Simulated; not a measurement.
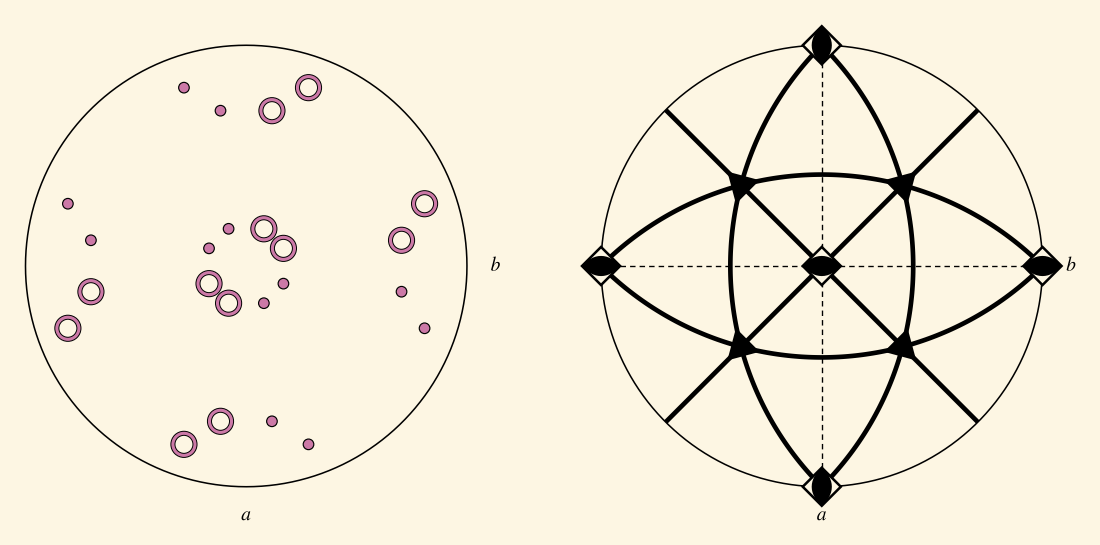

Stereographic projection: filled dots lie in the upper hemisphere, open rings in the lower; heavy lines are mirror planes (a heavy rim: a mirror in the plane of the page); lens, triangle, square and hexagon are 2-, 3-, 4- and 6-fold axes, a lens in an open square is −4, a triangle in an open hexagon −6; thin dashed diameters join the ends of axes that lie in the page; a small open circle marks inversion. The c axis points at the viewer. Left: one general form; right: the symmetry elements. Computed from the symmetry operations of a computed or model structure of composition InAs, which need not be its known form.

**Which point group is this?**

-43m (Td), order 24, cubic system: three −4 axes, four threefold axes, six mirror planes.

**Which physical properties does it allow?**

It is not centrosymmetric; not polar, but piezoelectricity is allowed; it is not chiral.

Cost: the HSE06 relaxation behind this (2 atoms in its input) took 23 s of wall time on 4 threads of Arm Neoverse V1, with a peak memory of 0.81 GiB. The host was shared, and the program was a development build.
